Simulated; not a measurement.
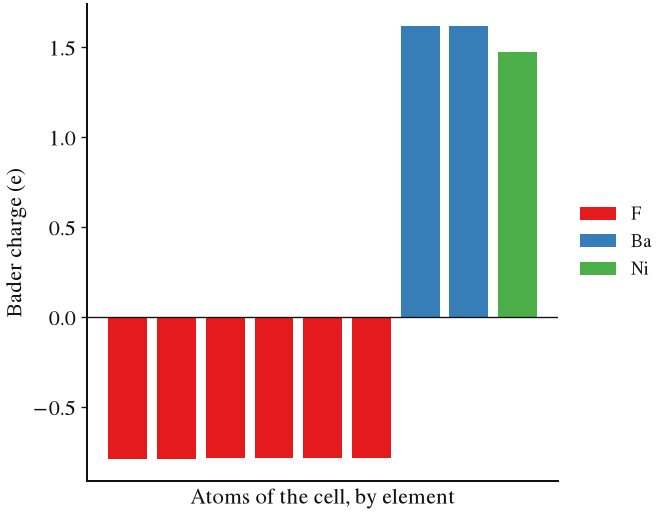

Bader charges of the atoms (positive: electrons lost). System: Ba$_{2}$NiF$_{6}$, space group I4/mmm, 9 atoms in the cell. Method: DFT with PBE, PAW plane waves, no spin polarisation, 8×8×8 k mesh, 420 eV cutoff, Gaussian smearing of 0.037 eV.

The Bader charges are Ba +1.62 e, Ni +1.47 e and F −0.79 e. Summed over the cell, Ba gives up most (3.2 e) and F takes most (4.7 e).

The structure was built from a prototype or by substitution, so it need not be a known phase. The atoms aren't at rest in this cell (largest force 6.2 eV/Å), so the relaxed material can differ. The cell is at 14 GPa in this functional.

Timing: the run behind this (9 atoms in its input) took 72 s on one thread (processor not recorded). The program was a development build.
